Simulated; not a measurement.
K3NaH4

```
CELL_PARAMETERS angstrom
6.64569 0.00000 0.00000
0.00000 6.64569 0.00000
0.00000 0.00000 6.64569
ATOMIC_POSITIONS crystal
K 0.50000 0.00000 0.00000
K 0.00000 0.50000 0.50000
K 0.00000 0.50000 0.00000
K 0.50000 0.00000 0.50000
K 0.00000 0.00000 0.50000
K 0.50000 0.50000 0.00000
Na 0.00000 0.00000 0.00000
Na 0.50000 0.50000 0.50000
H 0.79718 0.20282 0.20282
H 0.29718 0.70282 0.70282
H 0.20282 0.79718 0.20282
H 0.70282 0.29718 0.70282
H 0.20282 0.20282 0.79718
H 0.70282 0.70282 0.29718
H 0.29718 0.29718 0.29718
H 0.79718 0.79718 0.79718
```

Space group I-43m; a cell that goes back to a database of computed crystals (as listed there, or changed since), not necessarily the ambient phase; started from the Na3PSe4-217 prototype, which need not be the ambient phase.

Theory: DFT, r2SCAN+rVV10, plane waves, PAW.

Question: Predict the valence pseudo-density and electron localisation function between the atoms.

Answer: Na–H (2.33 Å): ρ at the midpoint is about 0.09 e/Å³; the ELF climbs to about 1 towards the hydrogen: an ionic contact to a hydride ion.
K–H (2.74 Å): ρ at the midpoint is about 0.09 e/Å³; the ELF climbs to about 1 towards the hydrogen (an ionic contact to a hydride ion).
K–H (3.10 Å): ρ is about 0.05 e/Å³ halfway; the ELF climbs to about 1 towards the hydrogen.

Question: Metal or insulator at this level of theory?

Answer: It is gapped, with a Kohn–Sham gap of 4.0 eV at the computed k-points (the band edges may lie off the mesh, which would make the gap smaller).

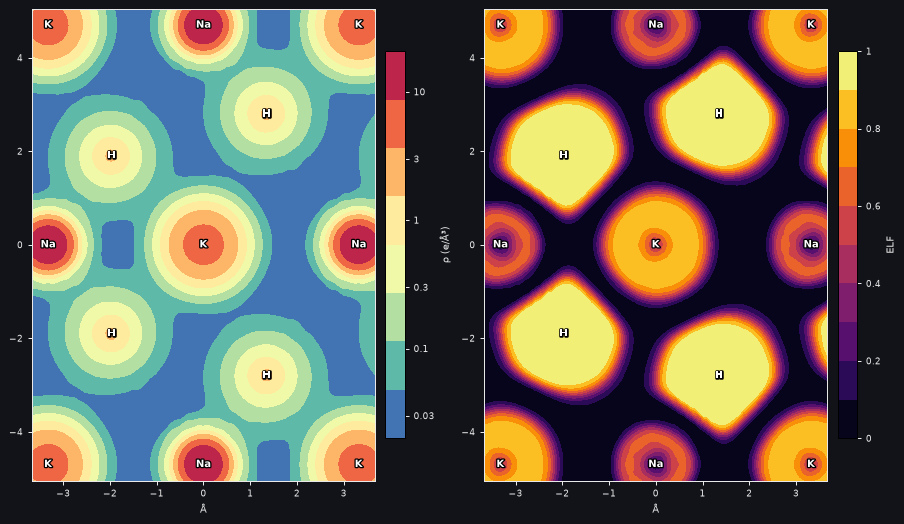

Computed valence pseudo-density and electron localisation function on the (110) plane of the conventional cell, in this order. 

Core electrons are frozen (PAW), and the valence fields are smoothed inside the atomic spheres.

Run time: the r2SCAN+rVV10 relaxation behind this (8 atoms in its input) needed 7.8 s of wall time on 4 threads of Arm Neoverse V2, with a peak memory of 0.85 GiB. Launch command: `dft run input.yaml --threads 4 --pin off --max-ram 4608MiB --backend cpu --events-out ev --progress --plain --runs-dir out`. The host was shared, and the program was a development build.
